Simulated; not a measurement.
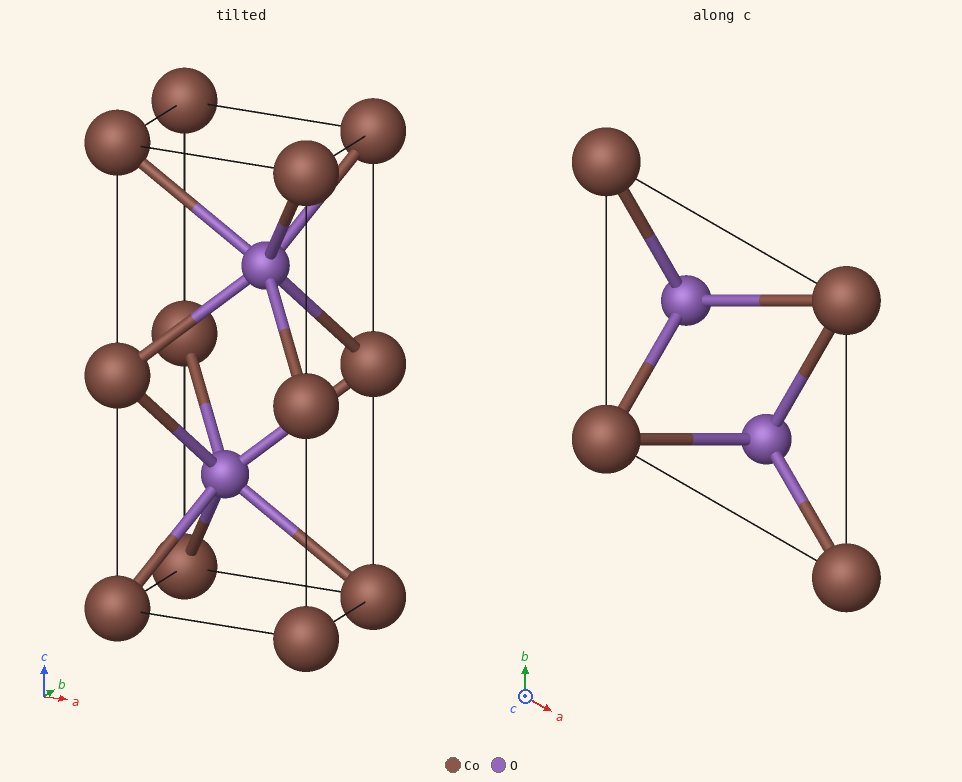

The image is a ball-and-stick drawing of a crystal, viewed slightly off an axis and along the c axis. The parallelepiped is the conventional unit cell. Cell: a = 2.91 Å, b = 2.91 Å, c = 5.19 Å, α = 90.00°, β = 90.00°, γ = 120.00°.

The model was built from a structure type filled with these elements by a generator (whether the compound takes this form wasn't checked). Earlier steps of the study, as a rule a relaxation of our own, may have changed the cell and positions, so they can lie some per cent off the listed ones. A calculation with the program used it as input.

**Caption:**

The solid is CoO. The structure has P6_3/mmc (No. 194) symmetry and a primitive hexagonal lattice. In terms of structure types, this is nickel arsenide (NiAs) type. Counting shared atoms by their share gives 2 Co, 2 O, or 4 atoms. Co is surrounded by six O in an octahedral arrangement at about 2.1 Å. O bonds to six Co in a distorted trigonal prismatic arrangement at about 2.1 Å. Not all metal-metal contacts are counted. The bonds build a three-dimensional framework.

The calculation used an electronic-structure code, DFT PBE, scalar-relativistic, plane waves, PAW, with plane-wave cutoff 420 eV, k-points about 0.21 Å⁻¹ apart, Gaussian smearing of 0.05 eV, collinear spins.

**Which atoms carry magnetic moments in this run, and how do they order?**

The state reached is antiferromagnetic. Sizes: Co 2.4 μB; net moment 0.0 μB in the run's cell of 8 atoms.

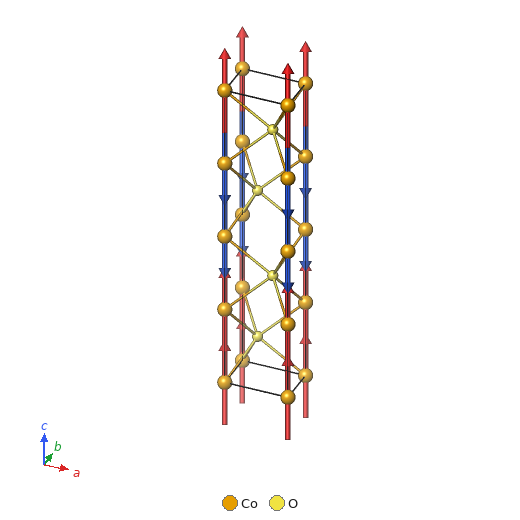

Site moments above 0.25 μB as arrows, small induced ones on non-metal atoms left out (red along the largest or up, blue against, purple across). The run's cell of 8 atoms is drawn, so axes and origin can differ from the first picture.

**Is it conducting or gapped at this level?**

A metal: bands cross the Fermi level.

**Do the forces and the stress vanish for this geometry?**

No. The largest force is 0.51 eV/Å, on Co. The pressure is -2.2 GPa, so the cell would contract.

The PBE single point behind this (8 atoms in its input) took 33 s of wall time on 2 threads of Arm Neoverse V2, with a peak memory of 0.59 GiB. Command: `dft run input.yaml --threads 2 --pin off --max-ram 2662MiB --backend cpu --events-out ev --progress --plain --runs-dir out`. The host was shared, so the time is rough. The program was a development build.
